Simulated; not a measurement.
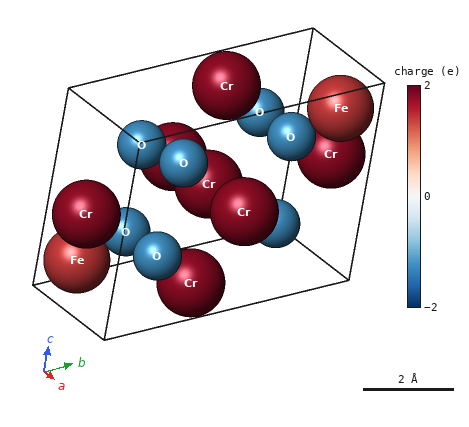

Structure drawing (spheres-only), viewed slightly off an axis. The simulation cell is drawn as a box. The atoms of this Cr₂FeO₄ cell are coloured by their Bader charge.

The calculation used DFT, PAW plane waves, PBE+U, with an energy cutoff of 420 eV, the zone sampled with 5×5×5 points, Fermi-Dirac smearing of 0.081 eV, U_eff = 1.48 eV on Cr d, U_eff = 5.16 eV on Fe d, collinear spins. The state is ferrimagnetic. The pressure of the cell is 10 GPa.

Question: Which element is the most positive, and which the most negative?

Answer: Most positive: Cr; most negative: O. Charges: about Cr +1.8 e; Fe +1.4 e; O -1.2 e.

About the cell: it is a generated cell, made by putting these elements into a known structure type (the compound may or may not exist in this form), and it is unrelaxed. The program was used for an electronic-structure calculation on it.

At this level of theory the cell isn't at rest (compressed, at 10 GPa), so its distances can differ from those at equilibrium, the more so the softer the solid, and its magnetic state may change on relaxation.

Timing: the run behind this (14 atoms in its input) took 5.4 min (wall time) on 2 threads (processor not recorded). The program was a development build.
